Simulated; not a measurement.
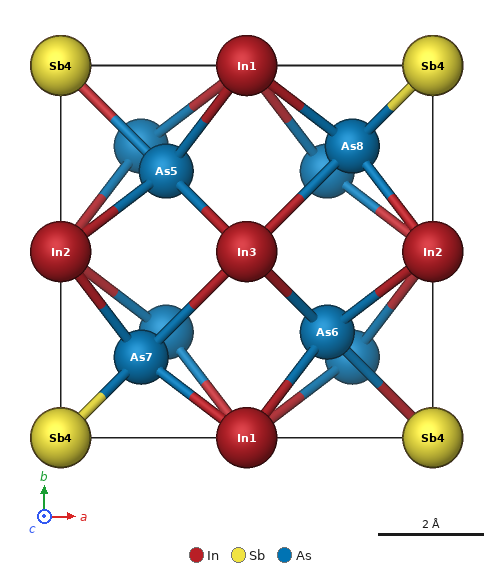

A crystal of In$_{3}$SbAs$_{4}$ (built on the Na3PSe4-217 type type), before the relaxation. A ball-and-stick model of the conventional cell (2 times the calculation's cell), seen along the c axis. Lengths and directions refer to the drawn axes.

All numbers below come from an electronic-structure code, DFT, r2SCAN+rVV10, plane waves, PAW.

The input:
```yaml
crystal:
  lattice:
    - [-3.5661810509, 3.5661810509, 3.5661810509]
    - [3.5661810509, -3.5661810509, 3.5661810509]
    - [3.5661810509, 3.5661810509, -3.5661810509]
  atoms:
    - { symbol: In, position: [0.0, 0.5, 0.5] }
    - { symbol: In, position: [0.5, 0.0, 0.5] }
    - { symbol: In, position: [0.5, 0.5, 0.0] }
    - { symbol: Sb, position: [0.0, 0.0, 0.0] }
    - { symbol: As, position: [0.4328701792, 0.0, 0.0] }
    - { symbol: As, position: [0.0, 0.4328701792, 0.0] }
    - { symbol: As, position: [0.0, 0.0, 0.4328701792] }
    - { symbol: As, position: [0.5671298208, 0.5671298208, 0.5671298208] }
kpoints:
  mp_grid: { grid: [6, 6, 6] }
hamiltonian:
  xc: r2scan
  dispersion: rvv10
scf:
  occupations: { method: fermi_dirac, width: 0.03 }
relax:
  f_tol: 0.01
  cell: {}
  max_steps: 120
```

Launched with:
```bash
dft run input.yaml --threads 4 --pin off --max-ram 4608MiB --backend cpu --events-out ev --progress --plain --runs-dir out
```

**Predict the outcome.**

The energy falls by 13.7 meV per atom in 2 accepted moves (3 points after the start). The largest force component goes from 0.21 to 0.0071 eV/Å. Pressure: 1.16 GPa at the start and −0.01 GPa at the end. The SCF was repeated once at an unchanged geometry on a basis and grid sized afresh for the cell, which shifted the energy by 0.1 meV per atom at most. The largest moves relative to the cell, 0.10 Å, are those of As5, As6, As7 and As8. As5 goes along [1 −1 −1]. Sb and In stay in place. Cell: a = b = c 7.132 → 7.238 Å (+1.5 %). Volume +4.5 %. Among the contacts that change: In1–As5 3.250 → 3.345 Å, Sb4–As5 2.674 → 2.611 Å, In1–As5 (another image) 2.976 → 3.000 Å. Among the angles between lasting bonds that change: As5–In3–As6 94.4° → 90.5°, As5–In3–As7 117.5° → 119.7°. The space group stays I-43m (No. 217). The run took 93 s on 4 threads of Intel(R) Xeon(R) Processor @ 2.50GHz (Skylake/Cascade Lake), on a shared host, peak memory 1.3 GiB.

The structure at the end:

```
CELL_PARAMETERS angstrom
-3.61881 3.61881 3.61881
3.61881 -3.61881 3.61881
3.61881 3.61881 -3.61881
ATOMIC_POSITIONS crystal
In 0.00000 0.50000 0.50000
In 0.50000 0.00000 0.50000
In 0.50000 0.50000 0.00000
Sb 0.00000 0.00000 0.00000
As 0.41652 0.00000 0.00000
As 0.00000 0.41652 0.00000
As 0.00000 0.00000 0.41652
As 0.58348 0.58348 0.58348
```

The end point in the same view:

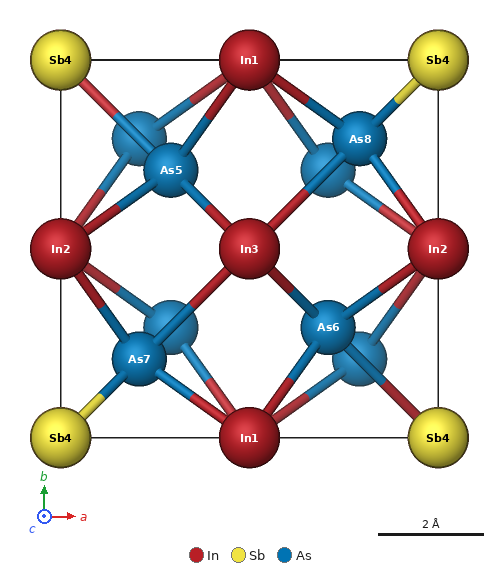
